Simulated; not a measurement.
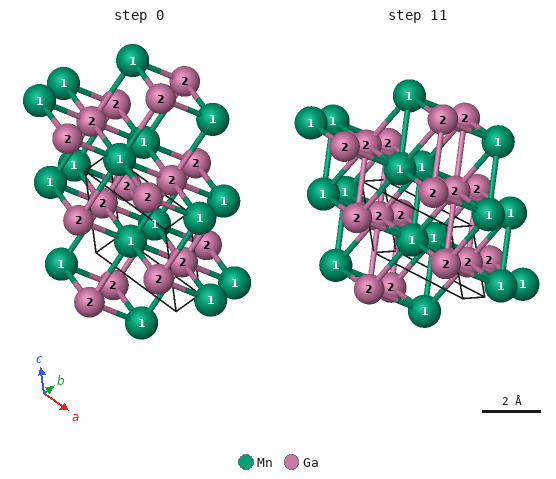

The structure of a crystal of MnGa (a generated structure, set up in Immm) (coarse preliminary run) before (left) and after (right) a relaxation, at one scale.

The picture is a ball-and-stick view of the cell of the calculation, repeated 1 × 1 × 2 with one cell outlined, seen slightly off an axis.

These are results of DFT PBE, scalar-relativistic, plane waves, PAW, not measurements. Set-up: plane-wave cutoff 420 eV; k-point mesh 6 × 6 × 6; occupations gaussian; smearing width 0.1 eV; collinear spin; cell and atoms relaxed; force threshold 0.04 eV/Å; at most 70 steps.

Summarise the run.

After 9 accepted moves (11 points after the start) the energy has fallen by 295 meV per atom. All forces vanish by symmetry, so only the cell relaxes. Pressure: −2.52 GPa at the start and 0.01 GPa at the end. At 2 points the geometry stayed and the basis and grid were re-selected for the new cell (energy shift of 0.5 meV per atom at most each time). No atom moves by more than 0.005 Å relative to the cell. Cell: a = b = c 3.588 → 3.584 Å (−0.1 %), α 117.2° → 134.8°, β 113.9° → 105.8°, γ 98.0° → 91.4°. Volume −13.4 %. Some distances before and after: Mn1–Mn1 3.739 → 2.756 Å, Ga2–Ga2 3.739 → 2.756 Å, Mn1–Ga2 2.355 → 2.503 Å, Mn1–Ga2 (another image) 2.707 → 2.565 Å. Among the angles between lasting bonds that change: Mn1–Ga2–Mn1 87.4° → 65.0°, Ga2–Mn1–Ga2 87.4° → 65.0°, Ga2–Mn1–Ga2 92.6° → 115.0°. The space group stays Immm (No. 71).

Cost: the PBE cell relaxation behind this (2 atoms in its input) took 9 s of wall time on 4 threads of Intel Xeon 6975P-C (Granite Rapids), with a peak memory of 0.43 GiB. The command was `dft run input.yaml --threads 4 --pin off --max-ram 8192MiB --backend cpu --events-out ev --progress --plain --runs-dir out`. The host was shared, and the program was a development build.
